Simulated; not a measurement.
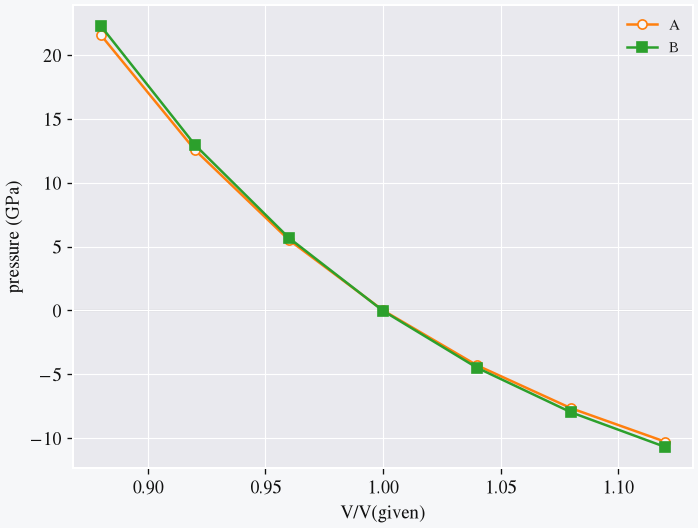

The picture above shows the pressure against V/V(given), with one curve for each functional, for Cu (space group Im-3m). The labels are replaced by letters. In alphabetical order the cases are: RPBE; revPBE.

Computed with an electronic-structure code: plane-wave DFT, scalar-relativistic PAW made under PBE with cores redone for the functional, no dispersion; the given relaxed cell is scaled uniformly, energy at zero smearing counts from the unscaled cell, pressure at the given Fermi-Dirac smearing is positive in compression. All runs: no spin polarisation.

- wave cutoff: 420 eV
- smearing width: 0.1 eV
- k mesh: 17×17×17

### Which letter stands for which functional?

A: RPBE; B: revPBE.

Timing: 14 timed runs behind this needed 0.94 to 1.6 s of wall time each (median 1.1 s), on 2 threads (processor not recorded). The program was a development build.
